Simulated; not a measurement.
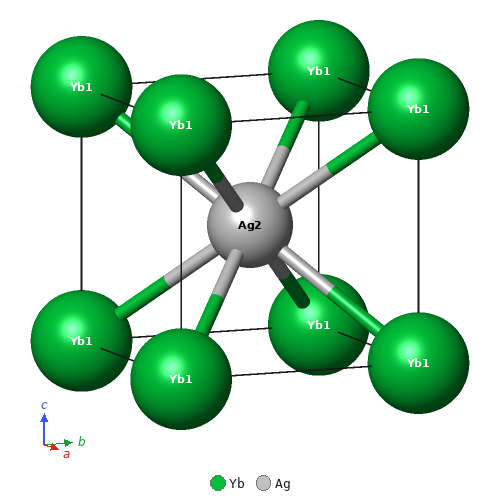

The system is YbAg (Pm-3m, No. 221; 2 atoms in the cell); the picture shows the reference structure. 
- The energy is mapped over two homogeneous strains (x, y and z along the cube axes).
- The first coordinate is: equal engineering shear yz, xz and xy; the second: equal normal strain along x, y and z.
- Nothing is relaxed (symmetry fixes all fractional coordinates).
- Grid: 9 × 9 points.
- Points are written as (first, second).
- All energies are given in meV/atom relative to the lowest grid point.
- Method: DFT PBEsol, scalar-relativistic, plane waves, PAW. Settings: cutoff 420 eV, k-mesh 12×12×12, gaussian smearing 0.15 eV, no spin polarisation.

Its coordinates:

```yaml
crystal:
  lattice:
    - [3.57694, 0.00000, 0.00000]
    - [0.00000, 3.57694, 0.00000]
    - [0.00000, 0.00000, 3.57694]
  atoms:
    - { symbol: Yb, position: [0.00000, 0.00000, 0.00000] }
    - { symbol: Ag, position: [0.50000, 0.50000, 0.50000] }
```

Range: equal engineering shear yz, xz and xy from −11.00 to 11.00 %; equal normal strain along x, y and z from −5.00 to 5.00 %.

What will the energy surface look like?

The lowest grid point is at (0.00 %, 0.00 %). No other kind of well shows on this grid. The highest grid point, (−11.00 %, −5.00 %), lies 318 meV/atom above the lowest. Round the minimum the two coordinates are nearly uncoupled.

```
second ↓, first →  −11.00  −8.25  −5.50  −2.75  0.00  2.75  5.50  8.25  11.00
             5.00     138    106     87     77    74    76    83    92    103
             3.75     119     82     59     47    44    47    55    66     81
             2.50     109     66     39     25    20    24    34    48     66
             1.25     108     58     27     10     5    10    21    39     61
             0.00     119     62     25      6     0     5    19    40     66
            −1.25     144     77     35     13     6    12    28    53     84
            −2.50     183    107     58     32    24    31    51    80    117
            −3.75     240    153     97     67    58    66    88   122    166
            −5.00     318    217    154    119   109   118   144   183    234
```

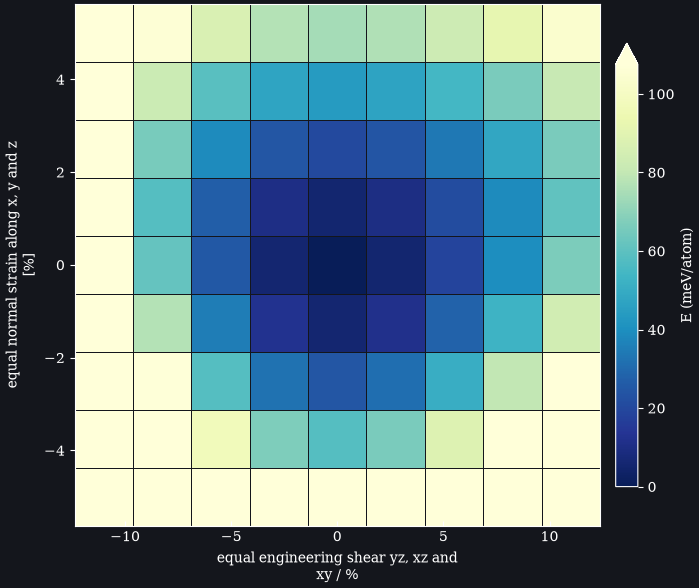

In the figure: one coloured cell a grid point, one colour for all values above the top of the scale.

Each point was launched as `dft run input.yaml --threads 2 --pin off --max-ram 5120MiB --backend cpu --events-out ev --progress --plain --runs-dir out`. The whole map (81 points run) took 8.7 min on 2 threads of Arm Neoverse V1, on a shared host.
